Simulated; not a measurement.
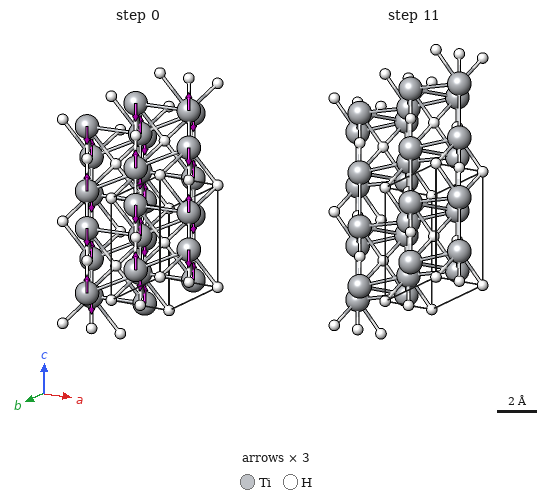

The structure of crystalline TiH (a generated structure, set up in Immm) (coarse preliminary run) before (left) and after (right) a relaxation, at one scale. The purple arrows give the displacements (the part carried along by the change of the cell is left out), 3 times their true length.

A ball-and-stick model of the conventional cell (2 times the calculation's cell), repeated 1 × 2 × 2 with one cell outlined, seen from a free direction. Lengths and directions refer to the drawn axes.

Level of theory: DFT PBE, scalar-relativistic, plane waves, PAW.

Input file:
```yaml
crystal:
  lattice:
    - [-1.7498013, 2.40969297, 2.75756739]
    - [1.7498013, -2.40969297, 2.75756739]
    - [1.7498013, 2.40969297, -2.75756739]
  atoms:
    - { symbol: Ti, position: [0.31749556, 0.81749556, 0.5] }
    - { symbol: Ti, position: [0.68250444, 0.18250444, 0.5] }
    - { symbol: H, position: [0.0, 0.0, 0.0] }
    - { symbol: H, position: [0.0, 0.5, 0.5] }
basis:
  ecutwfc: 420
kpoints:
  mp_grid: { grid: [6, 6, 6] }
hamiltonian:
  xc: pbe
scf:
  occupations: { method: gaussian, width: 0.1 }
  lower_state_search: "off"
output:
  forces: true
  stress: true
  eigenvalues: true
relax:
  adjacent_minimum: "off"
  f_tol: 0.04
  max_steps: 70
  cell: { stress_tol: 0.4 }
```

Run as
```bash
dft run input.yaml --threads 1 --pin off --max-ram 2560MiB --backend cpu --events-out ev --progress --plain --runs-dir out
```

Describe what moved and what it gained.

The energy falls by 516 meV per atom in 8 accepted moves (11 points after the start). The largest force component goes from 1.7 to 0.013 eV/Å. The pressure goes from −4.81 to −0.06 GPa. The line search rejected the trial step at point 7 of the run, counted from 0. The SCF was repeated twice at an unchanged geometry on a basis and grid sized afresh for the cell, which shifted the energy by 0.9 meV per atom at most. The largest moves relative to the cell, 0.34 Å, are those of Ti1 and Ti2. Ti1 goes along −c. H stays in place. Cell: a 3.500 → 2.830 Å (−19.1 %), b 4.819 → 5.037 Å (+4.5 %), c 5.515 → 6.145 Å (+11.4 %). Volume −5.8 %. Some distances before and after: Ti1–Ti2 2.013 → 2.922 Å, Ti1–Ti1 3.500 → 2.830 Å, Ti1–H3 2.475 → 2.145 Å, Ti1–Ti2 (another image) 3.070 → 2.893 Å. Among the angles between lasting bonds that change: Ti2–Ti1–Ti2 151.9° → 174.0°, Ti2–Ti1–Ti2 103.4° → 121.1°, Ti2–Ti1–Ti2 104.0° → 93.0°. The space group stays Immm (No. 71). Cost: 22 s on 1 thread of Intel(R) Xeon(R) Platinum 8488C (Sapphire Rapids), on a shared host, peak memory 0.41 GiB.
